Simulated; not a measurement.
**CoO: single-point calculation (part 2 of 2)**

Continued. System: CoO (P-6m2, 2 atoms in the cell). Method: DFT LDA+U, scalar-relativistic, plane waves, PAW, Ueff = 2 eV on Co atom 1 d, spin-polarised; cutoff 420 eV, 8×8×7 k-mesh, Gaussian smearing of 0.05 eV, collinear spins. The structure was built on a prototype by a generator; it need not be a known phase. It belongs to a series of runs on one base structure; here: site moments held.

Geometry of the input (Å; fractional positions):
```
2.8563  0.0000  0.0000
-1.4281  2.4736  0.0000
0.0000  0.0000  2.7876
Co 0.0000  0.0000  0.0000
O  0.6667  0.3333  0.5000
```

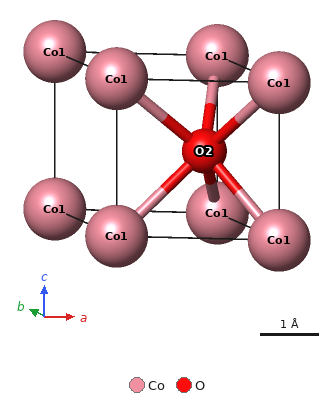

The input geometry (ball-and-stick view of the cell of the calculation, seen slightly off an axis; atoms are numbered from 1 in the order of the input).

### Output, continued
```
SCF iter   1: F=-5561.933309 eV  HF=-5620.001691 eV  |F-HF|=5.81e1  |Δ(HF+E_count)|=         —  Δρ=3.40e-1 (↑2.68e-1 ↓3.40e-1)  dr2=6.29e1  dr2_m=3.12e-1  M=0.317 μB ∫|m|=0.321 μB  β_m=0.30  ethr=3.10e-3  ⟨swp⟩=5.5  Hψ=5716  notcnv=0
preconditioner: auto → none  [metal: Δε(μ)=0.026 eV  Ē_g=12.736 eV  σ=0.050 eV  W_gap=0.29  n_scr=8 (ndim 8)  ℏωp=32.4 eV  f_vac=0.000  D(μ)=1.70/eV (n_scr^D=20)]
SCF iter   2: F=-5557.184517 eV  HF=-5628.179192 eV  |F-HF|=7.10e1  |Δ(HF+E_count)|=    8.18e0  Δρ=5.78e-1 (↑2.25e-1 ↓5.78e-1)  dr2=7.73e1  dr2_m=9.34e0  M=3.029 μB ∫|m|=3.036 μB  β_m=0.19  ethr=3.10e-3  ⟨swp⟩=4.0  Hψ=4058  notcnv=0  defer=31
SCF iter   3: F=-5606.671604 eV  HF=-5616.024950 eV  |F-HF|=9.35e0  |Δ(HF+E_count)|=    1.22e1  Δρ=3.18e-1 (↑1.25e-1 ↓3.18e-1)  dr2=1.13e1  dr2_m=6.93e0  M=2.734 μB ∫|m|=2.737 μB  β_m=0.29  ethr=3.10e-3  ⟨swp⟩=3.0  Hψ=3448  notcnv=0  defer=44
SCF iter   4: F=-5611.139632 eV  HF=-5614.663954 eV  |F-HF|=3.52e0  |Δ(HF+E_count)|=    1.36e0  Δρ=1.56e-1 (↑5.76e-2 ↓1.56e-1)  dr2=4.13e0  dr2_m=1.11e0  M=1.766 μB ∫|m|=1.766 μB  β_m=0.47  ethr=3.10e-3  ⟨swp⟩=2.7  Hψ=2518  notcnv=0  defer=33
SCF iter   5: F=-5614.173836 eV  HF=-5614.162152 eV  |F-HF|=1.17e-2  |Δ(HF+E_count)|=   5.02e-1  Δρ=3.48e-2 (↑1.47e-2 ↓3.48e-2)  dr2=1.23e-1  dr2_m=3.86e-2  M=1.171 μB ∫|m|=1.172 μB  β_m=0.73  ethr=3.10e-3  ⟨swp⟩=2.8  Hψ=2896  notcnv=0  defer=20
SCF iter   6: F=-5614.295573 eV  HF=-5614.302898 eV  |F-HF|=7.33e-3  |Δ(HF+E_count)|=   1.41e-1  Δρ=2.60e-2 (↑2.01e-2 ↓2.60e-2)  dr2=5.35e-2  dr2_m=6.25e-2  M=1.180 μB ∫|m|=1.181 μB  β_m=0.71  ethr=5.36e-4  ⟨swp⟩=2.1  Hψ=2869  notcnv=0  defer=24
SCF iter   7: F=-5614.359201 eV  HF=-5614.329677 eV  |F-HF|=2.95e-2  |Δ(HF+E_count)|=   2.68e-2  Δρ=1.81e-2 (↑1.78e-2 ↓1.81e-2)  dr2=5.54e-3  dr2_m=5.36e-2  M=1.159 μB ∫|m|=1.166 μB  β_m=0.86  ethr=2.32e-4  ⟨swp⟩=2.8  Hψ=2296  notcnv=0  defer=25
SCF iter   8: F=-5614.390911 eV  HF=-5614.396154 eV  |F-HF|=5.24e-3  |Δ(HF+E_count)|=   6.65e-2  Δρ=1.42e-2 (↑6.84e-3 ↓1.42e-2)  dr2=1.79e-2  dr2_m=1.53e-2  M=1.034 μB ∫|m|=1.086 μB  β_m=0.31  ethr=2.41e-5  ⟨swp⟩=2.0  Hψ=2701  notcnv=0  defer=25
SCF iter   9: F=-5614.393151 eV  HF=-5614.431391 eV  |F-HF|=3.82e-2  |Δ(HF+E_count)|=   3.52e-2  Δρ=1.68e-2 (↑1.68e-2 ↓6.83e-3)  dr2=5.21e-2  dr2_m=8.86e-3  M=1.025 μB ∫|m|=1.142 μB  β_m=0.43  ethr=2.41e-5  ⟨swp⟩=2.1  Hψ=2924  notcnv=0  defer=33
SCF iter  10: F=-5614.340035 eV  HF=-5614.438206 eV  |F-HF|=9.82e-2  |Δ(HF+E_count)|=   6.82e-3  Δρ=1.80e-2 (↑1.80e-2 ↓8.78e-3)  dr2=1.13e-1  dr2_m=6.58e-3  M=1.011 μB ∫|m|=1.147 μB  β_m=0.57  ethr=2.41e-5  ⟨swp⟩=2.5  Hψ=2782  notcnv=0  defer=34
SCF iter  11: F=-5614.404869 eV  HF=-5614.425151 eV  |F-HF|=2.03e-2  |Δ(HF+E_count)|=   1.31e-2  Δρ=9.02e-3 (↑9.02e-3 ↓8.59e-3)  dr2=2.75e-2  dr2_m=7.10e-3  M=1.000 μB ∫|m|=1.167 μB  β_m=0.61  ethr=2.41e-5  ⟨swp⟩=2.4  Hψ=2735  notcnv=0  defer=39
SCF iter  12: F=-5614.419372 eV  HF=-5614.425338 eV  |F-HF|=5.97e-3  |Δ(HF+E_count)|=   1.87e-4  Δρ=4.77e-3 (↑4.77e-3 ↓4.24e-3)  dr2=7.05e-3  dr2_m=1.68e-3  M=1.010 μB ∫|m|=1.154 μB  β_m=0.81  ethr=2.41e-5  ⟨swp⟩=2.0  Hψ=2090  notcnv=0  defer=39
SCF iter  13: F=-5614.419895 eV  HF=-5614.422363 eV  |F-HF|=2.47e-3  |Δ(HF+E_count)|=   2.97e-3  Δρ=3.05e-3 (↑3.05e-3 ↓2.12e-3)  dr2=2.96e-3  dr2_m=1.91e-4  M=1.029 μB ∫|m|=1.161 μB  β_m=0.82  ethr=2.41e-5  ⟨swp⟩=1.1  Hψ=1397  notcnv=0  defer=39
SCF iter  14: F=-5614.422898 eV  HF=-5614.422997 eV  |F-HF|=9.88e-5  |Δ(HF+E_count)|=   6.34e-4  Δρ=1.26e-3 (↑8.96e-4 ↓1.26e-3)  dr2=1.60e-4  dr2_m=1.54e-4  M=1.020 μB ∫|m|=1.163 μB  β_m=0.86  ethr=1.29e-5  ⟨swp⟩=1.0  Hψ=1247  notcnv=0  defer=39
SCF iter  15: F=-5614.422342 eV  HF=-5614.422334 eV  |F-HF|=7.97e-6  |Δ(HF+E_count)|=   6.63e-4  Δρ=6.38e-4 (↑4.82e-4 ↓6.38e-4)  dr2=4.36e-6  dr2_m=5.57e-5  M=1.020 μB ∫|m|=1.165 μB  β_m=0.93  ethr=6.96e-7  ⟨swp⟩=1.4  Hψ=1336  notcnv=0  defer=39
SCF iter  16: F=-5614.421733 eV  HF=-5614.421730 eV  |F-HF|=2.70e-6  |Δ(HF+E_count)|=   6.03e-4  Δρ=3.27e-4 (↑2.86e-4 ↓3.27e-4)  dr2=3.12e-7  dr2_m=1.69e-5  M=1.019 μB ∫|m|=1.167 μB  β_m=0.96  ethr=1.90e-8  ⟨swp⟩=2.3  Hψ=1922  notcnv=0  defer=39
SCF iter  17: F=-5614.421213 eV  HF=-5614.421215 eV  |F-HF|=1.98e-6  |Δ(HF+E_count)|=   5.16e-4  Δρ=8.33e-5 (↑5.05e-5 ↓8.33e-5)  dr2=2.20e-6  dr2_m=2.46e-7  M=1.021 μB ∫|m|=1.168 μB  β_m=0.78  ethr=4.35e-10  ⟨swp⟩=7.3  Hψ=6592  notcnv=0
SCF iter  18: F=-5614.421323 eV  HF=-5614.421323 eV  |F-HF|=2.33e-8  |Δ(HF+E_count)|=   1.08e-4  Δρ=2.87e-5 (↑2.69e-5 ↓2.87e-5)  dr2=7.71e-9  dr2_m=1.36e-7  M=1.021 μB ∫|m|=1.168 μB  β_m=0.86  ethr=4.35e-10  ⟨swp⟩=3.0  Hψ=4711  notcnv=0
SCF iter  19: F=-5614.421284 eV  HF=-5614.421284 eV  |F-HF|=3.62e-9  |Δ(HF+E_count)|=   3.89e-5  Δρ=9.23e-6 (↑6.22e-6 ↓9.23e-6)  dr2=6.13e-9  dr2_m=8.92e-9  M=1.021 μB ∫|m|=1.168 μB  ethr=3.35e-11  ⟨swp⟩=3.0  Hψ=3457  notcnv=0
Constraint outer step 1 at iter 19: max|Δm| = 1.84e-1 μB  λ_eff = 1.000 eV/μB²  [c0 t0: gradient δμ = +3.680e-1 eV/μB]
Mixer restart at iter 19: flushing history
SCF iter  20: F=-5614.522312 eV  HF=-5614.474114 eV  |F-HF|=4.82e-2  |Δ(HF+E_count)|=         —  Δρ=4.46e-2 (↑4.43e-2 ↓4.46e-2)  dr2=1.88e-2  dr2_m=3.38e-1  M=0.693 μB ∫|m|=0.931 μB  β_m=0.86  ethr=2.66e-11  ⟨swp⟩=6.2  Hψ=5384  notcnv=0
SCF iter  21: F=-5614.364132 eV  HF=-5614.353294 eV  |F-HF|=1.08e-2  |Δ(HF+E_count)|=   1.21e-1  Δρ=4.03e-2 (↑3.48e-2 ↓4.03e-2)  dr2=3.95e-2  dr2_m=2.30e-1  M=1.015 μB ∫|m|=1.154 μB  β_m=0.02  ethr=8.17e-5  ⟨swp⟩=2.5  Hψ=2841  notcnv=0  defer=21
SCF iter  22: F=-5614.363708 eV  HF=-5614.351901 eV  |F-HF|=1.18e-2  |Δ(HF+E_count)|=   1.39e-3  Δρ=3.91e-2 (↑3.42e-2 ↓3.91e-2)  dr2=3.63e-2  dr2_m=2.19e-1  M=1.012 μB ∫|m|=1.152 μB  β_m=0.03  ethr=8.17e-5  ⟨swp⟩=1.0  Hψ=1259  notcnv=0  defer=21
SCF iter  23: F=-5614.353035 eV  HF=-5614.351340 eV  |F-HF|=1.70e-3  |Δ(HF+E_count)|=   5.61e-4  Δρ=3.85e-2 (↑3.15e-2 ↓3.85e-2)  dr2=4.32e-2  dr2_m=1.98e-1  M=1.008 μB ∫|m|=1.149 μB  β_m=0.03  ethr=8.17e-5  ⟨swp⟩=1.0  Hψ=1259  notcnv=0  defer=21
SCF iter  24: F=-5614.355231 eV  HF=-5614.350512 eV  |F-HF|=4.72e-3  |Δ(HF+E_count)|=   8.28e-4  Δρ=3.53e-2 (↑3.16e-2 ↓3.53e-2)  dr2=3.69e-2  dr2_m=1.76e-1  M=1.002 μB ∫|m|=1.144 μB  β_m=0.02  ethr=8.17e-5  ⟨swp⟩=1.0  Hψ=1259  notcnv=0  defer=21
SCF iter  25: F=-5614.350913 eV  HF=-5614.348617 eV  |F-HF|=2.30e-3  |Δ(HF+E_count)|=   1.90e-3  Δρ=3.32e-2 (↑2.95e-2 ↓3.32e-2)  dr2=3.47e-2  dr2_m=1.54e-1  M=1.000 μB ∫|m|=1.141 μB  β_m=0.03  ethr=8.17e-5  ⟨swp⟩=1.0  Hψ=1259  notcnv=0  defer=21
SCF iter  26: F=-5614.348514 eV  HF=-5614.340112 eV  |F-HF|=8.40e-3  |Δ(HF+E_count)|=   8.50e-3  Δρ=2.47e-2 (↑2.12e-2 ↓2.47e-2)  dr2=1.02e-2  dr2_m=8.87e-2  M=0.980 μB ∫|m|=1.120 μB  β_m=0.09  ethr=8.17e-5  ⟨swp⟩=2.0  Hψ=1554  notcnv=0  defer=21
SCF iter  27: F=-5614.357991 eV  HF=-5614.357722 eV  |F-HF|=2.70e-4  |Δ(HF+E_count)|=   1.76e-2  Δρ=3.86e-3 (↑2.96e-3 ↓3.86e-3)  dr2=2.02e-4  dr2_m=1.99e-3  M=0.923 μB ∫|m|=1.079 μB  β_m=0.19  ethr=4.44e-5  ⟨swp⟩=2.3  Hψ=1844  notcnv=0  defer=22
SCF iter  28: F=-5614.363031 eV  HF=-5614.362968 eV  |F-HF|=6.30e-5  |Δ(HF+E_count)|=   5.25e-3  Δρ=1.15e-3 (↑9.33e-4 ↓1.15e-3)  dr2=1.05e-5  dr2_m=1.93e-4  M=0.910 μB ∫|m|=1.070 μB  ethr=8.77e-7  ⟨swp⟩=2.1  Hψ=2292  notcnv=0  defer=22
Constraint outer step 2 at iter 28: max|Δm| = 4.44e-2 μB  λ_eff = 1.000 eV/μB²  [c0 t0: secant δμ = +1.169e-1 eV/μB]
Mixer restart at iter 28: flushing history
SCF iter  29: F=-5614.378513 eV  HF=-5614.370732 eV  |F-HF|=7.78e-3  |Δ(HF+E_count)|=         —  Δρ=1.85e-2 (↑1.79e-2 ↓1.85e-2)  dr2=3.73e-3  dr2_m=5.62e-2  M=0.769 μB ∫|m|=0.976 μB  β_m=0.30  ethr=4.57e-8  ⟨swp⟩=3.0  Hψ=3030  notcnv=0  defer=22
SCF iter  30: F=-5614.342975 eV  HF=-5614.343397 eV  |F-HF|=4.23e-4  |Δ(HF+E_count)|=   2.73e-2  Δρ=4.54e-3 (↑4.54e-3 ↓2.30e-3)  dr2=8.72e-4  dr2_m=2.06e-3  M=0.848 μB ∫|m|=1.029 μB  β_m=0.33  ethr=1.62e-5  ⟨swp⟩=1.6  Hψ=1628  notcnv=0  defer=22
SCF iter  31: F=-5614.336083 eV  HF=-5614.339404 eV  |F-HF|=3.32e-3  |Δ(HF+E_count)|=   3.99e-3  Δρ=3.44e-3 (↑1.58e-3 ↓3.44e-3)  dr2=3.65e-3  dr2_m=2.60e-4  M=0.853 μB ∫|m|=1.026 μB  β_m=0.24  ethr=3.79e-6  ⟨swp⟩=2.2  Hψ=1923  notcnv=0  defer=22
SCF iter  32: F=-5614.338459 eV  HF=-5614.338437 eV  |F-HF|=2.27e-5  |Δ(HF+E_count)|=   9.68e-4  Δρ=8.99e-4 (↑8.99e-4 ↓7.25e-4)  dr2=1.13e-5  dr2_m=1.13e-4  M=0.859 μB ∫|m|=1.035 μB  β_m=0.53  ethr=3.79e-6  ⟨swp⟩=1.9  Hψ=1750  notcnv=0  defer=22
SCF iter  33: F=-5614.336788 eV  HF=-5614.336785 eV  |F-HF|=2.51e-6  |Δ(HF+E_count)|=   1.65e-3  Δρ=4.53e-4 (↑4.53e-4 ↓4.14e-4)  dr2=4.13e-6  dr2_m=3.28e-5  M=0.862 μB ∫|m|=1.037 μB  β_m=0.63  ethr=4.89e-8  ⟨swp⟩=2.0  Hψ=1967  notcnv=0  defer=22
SCF iter  34: F=-5614.337222 eV  HF=-5614.337224 eV  |F-HF|=2.08e-6  |Δ(HF+E_count)|=   4.39e-4  Δρ=2.07e-4 (↑8.42e-5 ↓2.07e-4)  dr2=2.82e-6  dr2_m=3.36e-6  M=0.861 μB ∫|m|=1.037 μB  ethr=1.80e-8  ⟨swp⟩=2.1  Hψ=1840  notcnv=0  defer=22
Constraint outer step 3 at iter 34: max|Δm| = 1.18e-2 μB  λ_eff = 1.000 eV/μB²  [c0 t0: secant δμ = -2.455e-2 eV/μB]
Mixer restart at iter 34: flushing history
SCF iter  35: F=-5614.337894 eV  HF=-5614.337597 eV  |F-HF|=2.97e-4  |Δ(HF+E_count)|=         —  Δρ=3.70e-3 (↑3.44e-3 ↓3.70e-3)  dr2=1.49e-4  dr2_m=2.16e-3  M=0.888 μB ∫|m|=1.054 μB  β_m=0.63  ethr=1.23e-8  ⟨swp⟩=3.1  Hψ=2473  notcnv=0  defer=22
SCF iter  36: F=-5614.345483 eV  HF=-5614.345690 eV  |F-HF|=2.07e-4  |Δ(HF+E_count)|=   8.09e-3  Δρ=2.44e-3 (↑1.45e-3 ↓2.44e-3)  dr2=3.63e-4  dr2_m=5.80e-4  M=0.863 μB ∫|m|=1.037 μB  β_m=0.52  ethr=6.48e-7  ⟨swp⟩=2.2  Hψ=1956  notcnv=0  defer=22
SCF iter  37: F=-5614.342275 eV  HF=-5614.343013 eV  |F-HF|=7.38e-4  |Δ(HF+E_count)|=   2.68e-3  Δρ=1.21e-3 (↑1.21e-3 ↓1.14e-3)  dr2=8.06e-4  dr2_m=2.17e-5  M=0.874 μB ∫|m|=1.048 μB  β_m=0.33  ethr=6.48e-7  ⟨swp⟩=2.4  Hψ=2069  notcnv=0  defer=22
SCF iter  38: F=-5614.342775 eV  HF=-5614.342802 eV  |F-HF|=2.75e-5  |Δ(HF+E_count)|=   2.11e-4  Δρ=3.04e-4 (↑2.42e-4 ↓3.04e-4)  dr2=3.21e-5  dr2_m=4.45e-6  M=0.873 μB ∫|m|=1.046 μB  β_m=0.66  ethr=6.48e-7  ⟨swp⟩=2.1  Hψ=1595  notcnv=0  defer=22
SCF iter  39: F=-5614.343114 eV  HF=-5614.343115 eV  |F-HF|=7.91e-7  |Δ(HF+E_count)|=   3.13e-4  Δρ=1.10e-4 (↑1.10e-4 ↓2.10e-5)  dr2=9.95e-7  dr2_m=6.87e-7  M=0.872 μB ∫|m|=1.045 μB  β_m=0.61  ethr=1.40e-7  ⟨swp⟩=1.0  Hψ=1274  notcnv=0  defer=22
SCF iter  40: F=-5614.343083 eV  HF=-5614.343083 eV  |F-HF|=4.73e-8  |Δ(HF+E_count)|=   3.19e-5  Δρ=3.43e-5 (↑3.43e-5 ↓2.63e-5)  dr2=1.05e-7  dr2_m=1.27e-7  M=0.873 μB ∫|m|=1.045 μB  β_m=0.56  ethr=4.33e-9  ⟨swp⟩=2.5  Hψ=1974  notcnv=0  defer=22
iter 41 did not close the SCF: its close was put off for a magnetic moment that had not settled (scf_convergence_deferred on its scf_iter line)
SCF iter  41: F=-5614.343057 eV  HF=-5614.343057 eV  |F-HF|=5.63e-9  |Δ(HF+E_count)|=   2.62e-5  Δρ=9.81e-6 (↑9.81e-6 ↓4.67e-6)  dr2=1.23e-8  dr2_m=7.41e-9  M=0.873 μB ∫|m|=1.045 μB  β_m=0.74  ethr=4.35e-10  ⟨swp⟩=5.1  Hψ=4372  notcnv=0
SCF iter  42: F=-5614.343059 eV  HF=-5614.343059 eV  |F-HF|=3.91e-11  |Δ(HF+E_count)|=   2.38e-6  Δρ=3.22e-6 (↑3.22e-6 ↓2.05e-6)  dr2=3.95e-10  dr2_m=1.06e-9  M=0.873 μB ∫|m|=1.045 μB  ethr=5.33e-11  ⟨swp⟩=1.9  Hψ=3753  notcnv=0
SCF 1 converged in 42 iterations: F = -5614.343059 eV  dr2 = 3.95e-10
  greatest PAW one-centre occupation: 1.003 electrons in one spin orbital (limit 2), on the Co atom at site 0 (counted from 0), in its partial waves of l = 1
this state was not tested for a lower state beside it, because a magnetisation constraint still acts at the end of the SCF (magnetization_constraint; see scf.lower_state_search)
SCF converged after 42 iterations
Magnetization: 0.8728 μB (11.9364 up, 11.0636 down)
Absolute magnetization: 1.1775 μB (∫|ρ↑−ρ↓|, with the PAW one-centre terms)
Spin contamination: 0.4115 ħ² per cell (⟨S²⟩ above its minimum at these occupations)
Per-site moments (μB) at R_I (Å): [(0.760821355601365, 0.890672355643201), (0.026007772635618952, 0.890672355643201)]
--- Magnetisation constraints (ε_frz = 1.0e-4 eV) ---
  site  kind      target   achieved (μB)  |Δ|max (μB)  g (eV/μB)  λ_eff  esc  ok   flags
  0     per_site  +0.7600  +0.7608        8.21e-4      +4.62e-1   1.000  0    yes
Free energy (F): -5614.343059 eV
Harris-Foulkes:  -5614.343059 eV  (|F-HF|=3.91e-11)
Internal energy: -5614.339755 eV  (E = F + TS)
E sigma→0 (E₀):  -5614.341407 eV
Entropy (-TS):   -0.003305 eV (-1.652 meV/atom)
Fermi energy:    12.643509 eV
--- Per-component energies (eV) ---
  E_band       = -320.308187
  E_kinetic    = 616.001117
  E_local      = -3492.111444  (includes V_loc(G=0)·N_el)
  E_nonlocal   = 519.586344
  E_hartree    = 1430.717996
  E_xc         = -225.324490
  E_vxc        = -291.560060  (∫ρ·V_xc dr)
  E_hubbard    = 1.072266  (on-site DFT+U / exact-exchange correction)
  E_vhub       = -5.436081  (the Hubbard potential's part of the band-sum identity)
  E_paw        = -1601.472968  (= ΣΔE_a)
  E_vpaw       = -528.578682  (= ΣTr[D̂ρ^β])
  E_aug_tail   = 0.002312  (compensation charges beyond the density's cutoff)
  E_constr_dc  = 0.351526  (∫m·b dr)
  E_ewald      = -2863.326052
  E_core_change = 0.515172  (= ΣΔE_core)
  E_smearing   = -0.003305  (= −TS)
  E_closure    = -0.000007  (closes the sum)
  E_penalty    = 0.000386  (constraint; not in F)
  Σ components = -5614.343059   (vs F -5614.343059, Δ=0.00e0)
--- Forces (eV/Å), atoms counted from 1 ---
  atom   1  Co     0.00000000     0.00000000     0.00000000
  atom   2  O     -0.00000000    -0.00000000     0.00000000
  max |Σ_I F_I| component: 9.25e-17 eV/Å
--- Stress (GPa, compression-positive) ---
      -27.252505      -0.000000       0.000000
       -0.000000     -27.252505       0.000000
        0.000000       0.000000     -33.833582
  P = ⅓ Tr σ = -29.4462 GPa (-294.462 kbar)
--- Band table (eV; the first three rows and the last of 80) ---
  k-point 0 ↑: bands = ["-81.2068", "-45.5159", "-44.5709", "-44.5709", "-6.9918", "8.7838", "8.7838", "9.2579", "9.3315", "11.0252", "11.0252", "12.9379", "12.9379", "13.7155", "27.4978", "29.0615"]
  k-point 1 ↑: bands = ["-81.2059", "-45.5262", "-44.5700", "-44.5700", "-6.8323", "7.6610", "8.8321", "8.8321", "10.2195", "10.9556", "10.9556", "12.8949", "12.8949", "14.6290", "26.2643", "29.5337"]
  k-point 2 ↑: bands = ["-81.2040", "-45.5492", "-44.5680", "-44.5680", "-6.4431", "5.8593", "8.8888", "8.8888", "10.9481", "10.9746", "10.9746", "12.6669", "12.6669", "16.4090", "23.6549", "30.9157"]
  k-point 39 ↓: bands = ["-81.2153", "-44.9683", "-44.9656", "-44.9529", "-5.1999", "6.3052", "6.6931", "7.8214", "10.4390", "11.4533", "12.2941", "12.9925", "14.4060", "18.9600", "21.4360", "24.8949"]
Occupation matrices written to [file]
--- Löwdin populations: 2 sites ---
  site symbol       q [e]    m [muB]
     0     Co     16.0929     0.8288
     1      O      6.7778     0.0349
  spilling = 0.005622 (of n_electrons = 23.000000)
--- Occupation matrices: 1 shell (run DFT+U table (all-electron-ortho-atomic); ε = 1.81e-3) ---
  Co0 d_3D: site group D3h (-6m2)
  Co0 d_3D up     Tr n = 4.2026  λ = 0.755 0.755 0.855 0.855 0.983  [2× x2-y2 0.50 E'(1.00) | 2× xz 0.50 E''(1.00) | z2 1.00 A1'(1.00)]
  Co0 d_3D dn     Tr n = 3.3779  λ = 0.231 0.231 0.964 0.964 0.987  [2× xz 0.50 E''(1.00) | 2× x2-y2 0.50 E'(1.00) | z2 1.00 A1'(1.00)]
  Tr n, λ and their labels are of the run-group-symmetrised matrices; stabiliser: 12 of 24 elements of G0×{1,Θ} (closed), max defect 4.2e-15 at τ = 3.8e-4
```

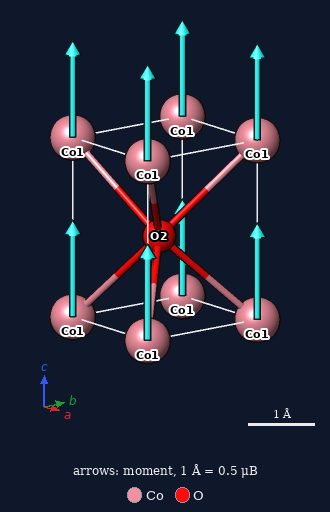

Magnetic moments of the sites as teal arrows (ball-and-stick view of the cell of the calculation, seen slightly off an axis; atoms are numbered from 1 in the order of the input); small moments hardly show. The run is collinear, so the axis drawn is arbitrary. Site moments: Co1 (0.76 μB). They are counted near the atoms and needn't add up to the moment of the cell.

### Results in brief

```json
{"quantity": "outcome", "value": "converged"}
{"quantity": "space group (tolerance 0.01 Å)", "value": "P-6m2 (187)"}
{"quantity": "electrons treated", "value": "23"}
{"quantity": "free energy", "value": "−5614.3431 eV"}
{"quantity": "Fermi energy", "value": "12.644 eV"}
{"quantity": "gap on the k-point mesh", "value": "none (metallic)"}
{"quantity": "net moment of the cell", "value": "0.87 μB"}
{"quantity": "integrated absolute moment", "value": "1.18 μB"}
{"quantity": "pressure", "value": "−29.45 GPa"}
{"quantity": "largest force (length of the vector)", "value": "under 0.001 eV/Å"}
{"quantity": "wall time", "value": "12 s (CPU time 22 s)"}
{"quantity": "peak memory", "value": "0.29 GiB"}
```

### Remarks

Notes on the run: no lower state was ruled out; the SCF threshold is looser than advised for the printed stress. The cell is under a tension of 29 GPa at this level, so it is not at its volume of zero pressure.

Hardware used: 2 threads of Arm Neoverse N1. The host was shared with other jobs. The program was a development build.
